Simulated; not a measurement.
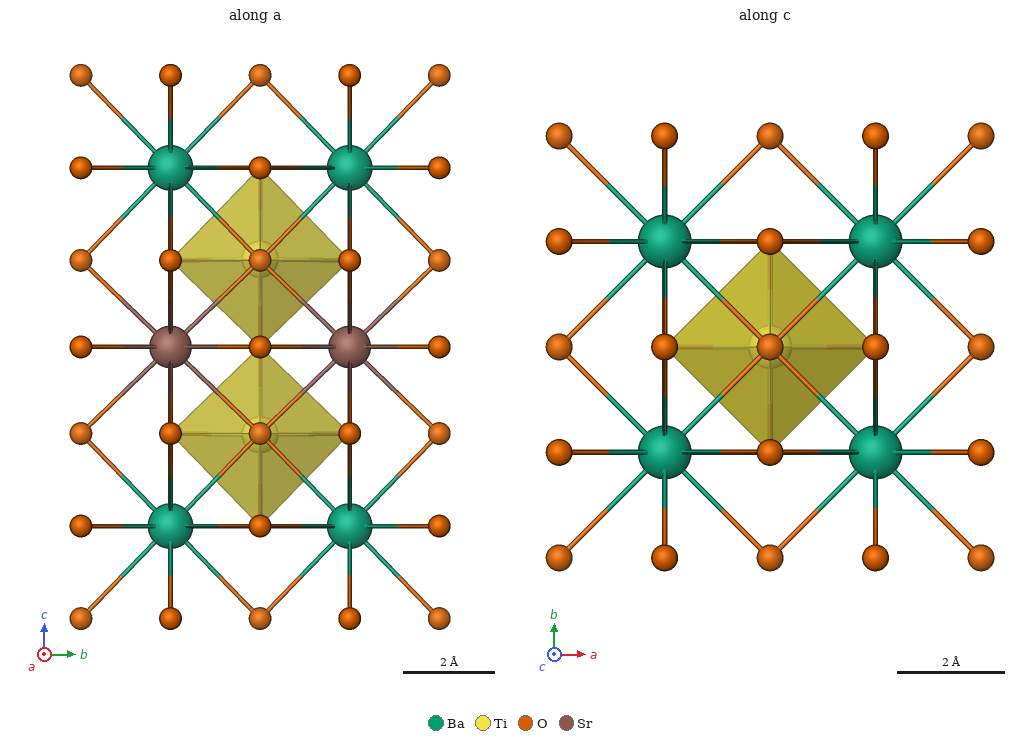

An orthographic polyhedral view of the structure, along the a axis and along the c axis. The edges of the conventional unit cell are marked. A few atoms beyond the faces are included.

BaSrTi₂O₆, space group P4/mmm (No. 123), a = 3.95 Å, b = 3.95 Å, c = 7.90 Å, α = 90.00°, β = 90.00°, γ = 90.00°.

The calculation used DFT, r2SCAN, plane waves, PAW, with plane waves up to 500 eV, a 6×6×4 mesh of k-points, no spin polarisation.

### What is the electronic character?

A semiconductor at this level, with a gap of 2.21 eV, indirect; the smallest direct gap is 2.42 eV.

### How far is the cell from zero pressure?

The computed pressure is 0.0 GPa, close to zero.

The model was built from a structure type filled with these elements by a generator (whether the compound takes this form wasn't checked). Earlier steps of the study may have refined or changed the cell and positions. It was run through an electronic-structure code as a DFT input.

Cost: the r2SCAN single point behind this (10 atoms in its input) took 12 s (wall time) on 2 threads of AMD EPYC 7R13 (Zen 3), with a peak memory of 0.88 GiB. The host was shared with other jobs. The program was a development build.
